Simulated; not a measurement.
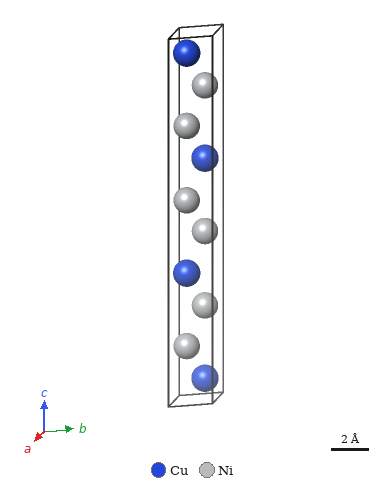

The image is a spheres-only drawing of a crystal, viewed slightly off an axis. The conventional unit cell is outlined; an atom on or near a face, edge or corner is repeated at each equivalent position. Cell: a = 2.51 Å, b = 2.51 Å, c = 20.76 Å, α = 90.00°, β = 90.00°, γ = 120.00°.

The structure comes from a structure type filled with these elements by a generator (whether the compound takes this form wasn't checked). Earlier steps of the study, as a rule a relaxation of our own, may have changed the cell and positions, so they can lie some per cent off the listed ones. It was run through an electronic-structure code as a DFT input.

Explain the picture.

The solid is Cu₂Ni₃. The atoms follow space group P-3m1 (No. 164); the Bravais lattice is primitive hexagonal. The cell has 10 atoms, namely 4 Cu, 6 Ni. The coordination shell of Ni holds nine Ni and three Cu in an anticuboctahedral arrangement (about 2.5 Å to Ni, 2.5 Å to Cu). Cu takes two kinds of site: 2d with nine Cu and three Ni in an anticuboctahedral arrangement (about 2.5 to 2.6 Å to Cu, 2.5 Å to Ni); 2d with six Cu and six Ni in an anticuboctahedral arrangement (about 2.5 Å to Cu, 2.5 Å to Ni).

Run with DFT PBE, scalar-relativistic, plane waves, PAW and these settings: plane waves up to 420 eV, k-grid 18×18×2, Gaussian smearing of 0.1 eV, collinear spins.

Which atoms carry magnetic moments in this run, and how do they order?

The state reached is ferromagnetic. Sizes: Ni 0.5 μB; net moment 2.7 μB in the run's cell of 10 atoms.

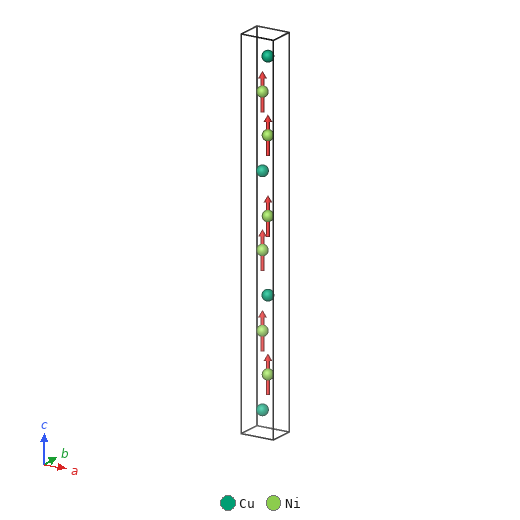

Site moments above 0.25 μB as arrows, small induced ones on non-metal atoms left out (red along the largest or up, blue against, purple across). The run's cell of 10 atoms is drawn.

What is the band gap, if any?

No gap: in this calculation bands cross the Fermi level.

Give the Bader charge of each element.

Cu +0.02 e; Ni -0.02 e.

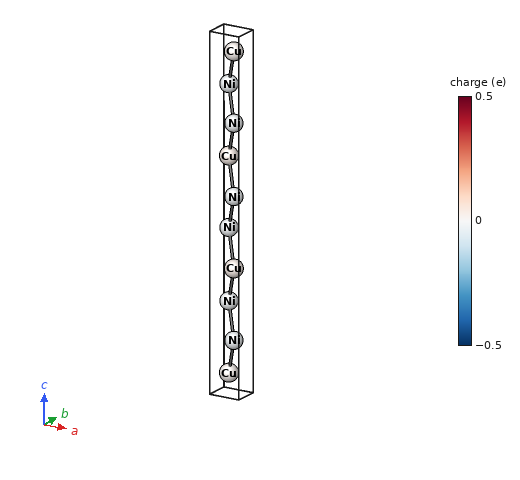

The atoms coloured by those charges. The run's cell of 10 atoms is drawn.

Is this the optimised geometry for these settings?

Yes. All forces vanish to within 0.01 eV/Å. The pressure is 0.0 GPa, close to zero.

Time and hardware: the run behind this (10 atoms in its input, 2 SCF iterations) took 1.7 min of wall time on 4 threads of Intel Xeon Platinum 8488C (Sapphire Rapids), with a peak memory of 1.8 GiB. Command: `dft run input.yaml --threads 4 --pin off --max-ram 8192MiB --backend cpu --events-out ev --progress --plain --runs-dir out`. The host was shared with other jobs. The program was a development build.
